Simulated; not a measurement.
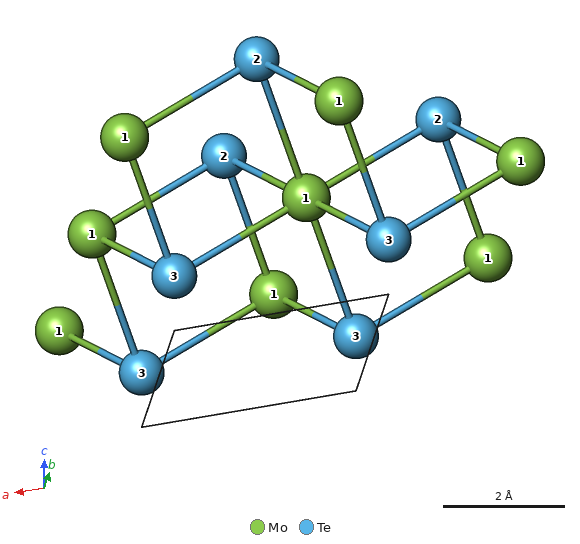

A slab of composition Te2Mo (coarse preliminary run), before the relaxation. Style: ball-and-stick. Shown: the cell of the calculation, outlined in the plane, without the vacuum, from a free direction.

The calculation used DFT PBE, scalar-relativistic, plane waves, PAW.

The input:
```yaml
crystal:
  lattice:
    - [3.828996, 0.0, 0.0]
    - [-1.914498, 3.316008, 0.0]
    - [0.0, 0.0, 18.0]
  atoms:
    - { symbol: Mo, position: [0.33333333, 0.66666667, 0.5] }
    - { symbol: Te, position: [0.66666667, 0.33333333, 0.58761964] }
    - { symbol: Te, position: [0.0, 0.0, 0.41238036] }
  periodic: [true, true, false]
basis:
  ecutwfc: 420
kpoints:
  mp_grid: { grid: [6, 6, 1] }
hamiltonian:
  xc: pbe
scf:
  occupations: { method: gaussian, width: 0.1 }
output:
  forces: true
  stress: true
  eigenvalues: true
relax:
  adjacent_minimum: "off"
  f_tol: 0.05
  max_steps: 80
  cell: { stress_2d_tol: 0.02 }
```

Launched with:
```bash
dft run input.yaml --threads 4 --pin off --max-ram 11264MiB --backend cpu --events-out ev --progress --plain --runs-dir out
```

Q: What does the optimiser find from here?

A: Over 6 accepted moves (8 points after the start) the energy falls by 0.518 eV per cell of the calculation. The largest force component goes from 1.3 to 0.00019 eV/Å. At 2 points the geometry stayed and the basis and grid were re-selected for the new cell (energy shift of 2.1 meV per cell of the calculation at most each time). The largest moves, 0.29 Å, are those of Te2 and Te3. Te2 goes along the normal (+c). Mo stays in place. In the plane the drawn cell goes a 3.829 → 3.496 Å (−8.7 %), b 3.829 → 3.496 Å (−8.7 %). Some distances before and after: Te2–Te2 3.829 → 3.496 Å, Mo1–Te2 2.716 → 2.751 Å. Bond angles that change, for instance: Te2–Mo1–Te3 90.3° → 101.1°, Mo1–Te3–Mo1 89.7° → 78.9°, Te2–Mo1–Te2 89.7° → 78.9°. The program noted that it reset the height of the cell.

Final geometry:

```
CELL_PARAMETERS angstrom
3.49613 0.00000 0.00000
-1.74806 3.02774 0.00000
0.00000 0.00000 30.10861
ATOMIC_POSITIONS crystal
Mo 0.33333 0.66667 0.29892
Te 0.66667 0.33333 0.36099
Te 0.00000 0.00000 0.23685
```

The end point in the same view:

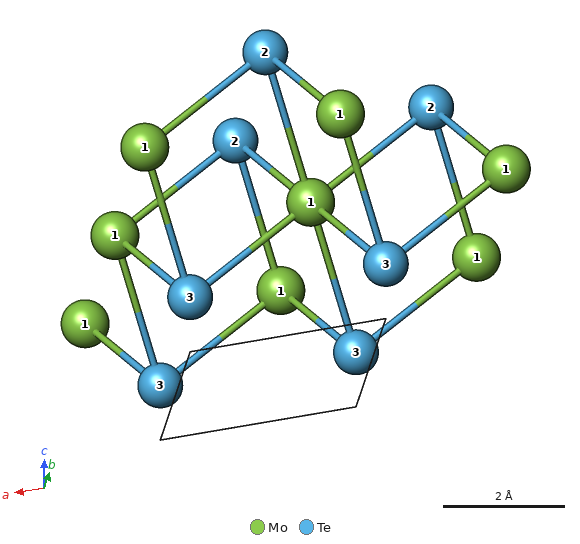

Time and hardware: a run of the PBE cell relaxation behind this (3 atoms in its input) took 19 s of wall time on 4 threads of Intel Xeon Platinum 8259CL (Skylake/Cascade Lake), with a peak memory of 0.79 GiB. The host was shared, and the program was a development build.
